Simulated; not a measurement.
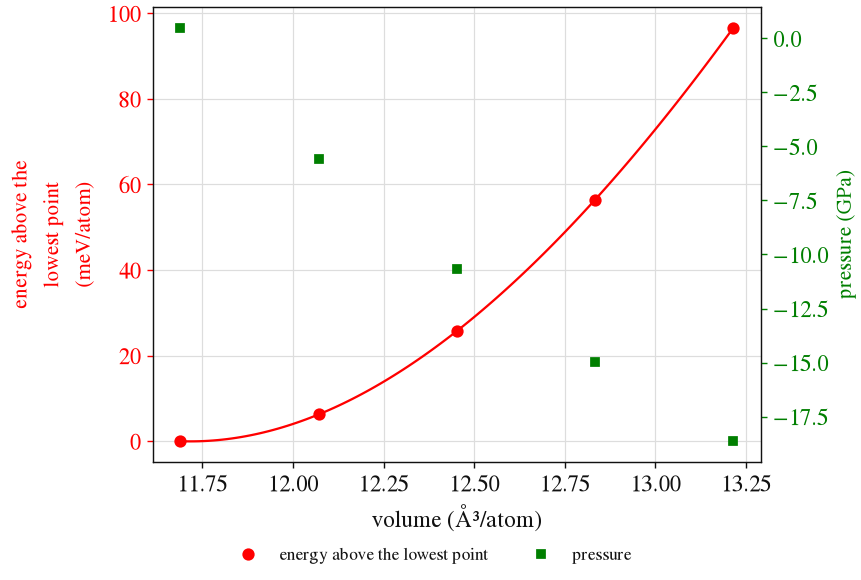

The figure shows the energy above the lowest point and pressure against volume for MnAl, space group Pm-3m (No. 221) (one of a set of cubic test structures, which need not be the stable phase).

Calculation (development build): equation of state of a cubic crystal from periodic Kohn-Sham density functional theory without spin, third-order Birch-Murnaghan fit to the free energies; pressure corrected for the finite basis. Level: HSE06.

```tsv
setting	value
structure type	CsCl
atoms in cell	2
space group number	221
lattice centring	simple cubic
k mesh	4×4×4
occupation method	Fermi–Dirac
occupation width	0.1 eV
wave cutoff	900 eV
datasets	hand-made PAW
density tolerance	1e-10 eV
bands	17
density cutoff ratio	4
search for lower states	default
exchange singularity	regularized
```

Give the fitted equation-of-state parameters.

Answer. A third-order Birch–Murnaghan fit gives V0 = 11.72 Å³/atom, B0 = 199 GPa and B′ = 4.2.

What does the pressure do across the range?

Answer. It falls from 0.5 GPa at volume 11.69 Å³/atom to −18.6 GPa at 13.21 Å³/atom, and changes sign near 11.72 Å³/atom.

Note: coarse k-mesh, values are not converged in k; cubic model structure, not the ambient form; no spin polarisation, a magnetic state may lie lower.
